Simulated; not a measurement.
System: Rb₂O, space group Fm-3m (No. 225) (cell built by us, not taken from a database).

Input of the run:
```
crystal:
  lattice:
    - [0.0, 3.2094, 3.2094]
    - [3.2094, 0.0, 3.2094]
    - [3.2094, 3.2094, 0.0]
  atoms:
    - { symbol: O, position: [0.0, 0.0, 0.0] }
    - { symbol: Rb, position: [0.25, 0.25, 0.25] }
    - { symbol: Rb, position: [0.75, 0.75, 0.75] }
basis:
  ecutwfc: 420
kpoints:
  mp_grid: { grid: [8, 8, 8] }
hamiltonian:
  xc: lda
scf:
  occupations: { method: fixed }
output:
  eigenvalues: true
phonons:
  method: dfpt
  dielectric: true
  rigid_motions: translations
  eigenvectors: true
```

Command:
```bash
dft run input.yaml --threads 1 --pin off --max-ram 1228MiB --backend cpu --events-out ev --progress --plain --runs-dir out
```

Calculation: harmonic phonon frequencies at the zone centre with atoms at rest in the given cell, without the long-range term of polar modes, the three translations left out, imaginary frequencies are negative; plane waves with PAW datasets, Γ-centred k mesh. Level: LDA, no spin polarisation.

- wave cutoff: 420 eV
- k mesh: 8×8×8
- occupations: fixed
- pressure: 2.1 GPa
- phonon method: linear response

Describe the result: the zone-centre optical phonon frequencies (the three acoustic modes are left out).

No frequency is imaginary, so the structure is stable to these displacements (zone-boundary modes weren't tested here). The highest mode lies at 225.0 cm⁻¹ (without the field of polar modes). The optical modes lie at 126.2 (×3), 225.0 (×3) cm⁻¹.

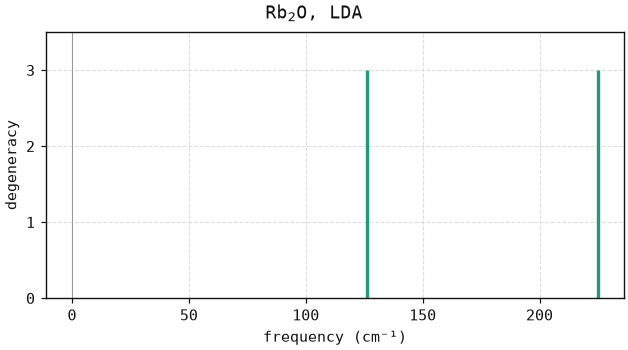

Timing: the LDA phonon run behind this took 2.3 min on one thread (processor not recorded). The program was a development build.
